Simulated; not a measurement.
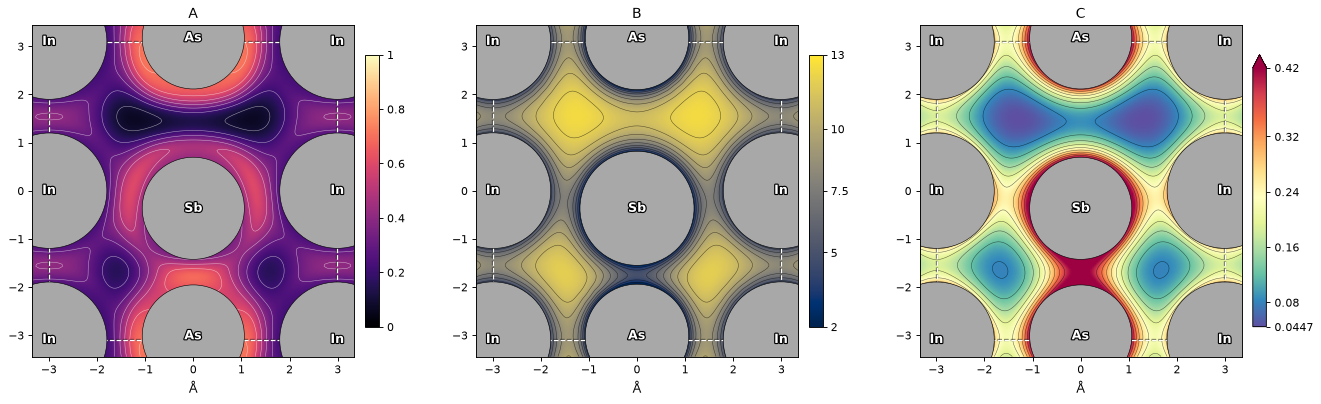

In₂SbAs: 3 fields on the (100) plane of the conventional cell, with unlabelled colour scales. Grey discs cover the atomic cores.

Space group I4mm; a structure generated by program, which may or may not match a known phase.

Method: DFT PBE, scalar-relativistic, plane waves, PAW.

**Match the panels to the quantities (electron localisation function, electrostatic potential energy of an electron and valence pseudo-density).**

Panel A: electron localisation function. Panel B: electrostatic potential energy of an electron (low next to the atoms, rising into the space between them). Panel C: valence pseudo-density. From the grid: Sb–As (2.65 Å): ρ is about 0.44 e/Å³ halfway; the ELF peaks at about 0.70 in the valence shell of As, 1.2 Å from its nucleus, and is about 0.65 at the midpoint. In–As (2.99 Å): ρ is about 0.22 e/Å³ halfway; the ELF is about 0.45 at the midpoint and 0.20 at its lowest between the atoms.

Timing: the PBE cell relaxation behind this (4 atoms in its input) needed 4.4 min of wall time on one thread of Intel Xeon at 2.7 GHz, with a peak memory of 0.77 GiB. The host was shared, and the program was a development build.
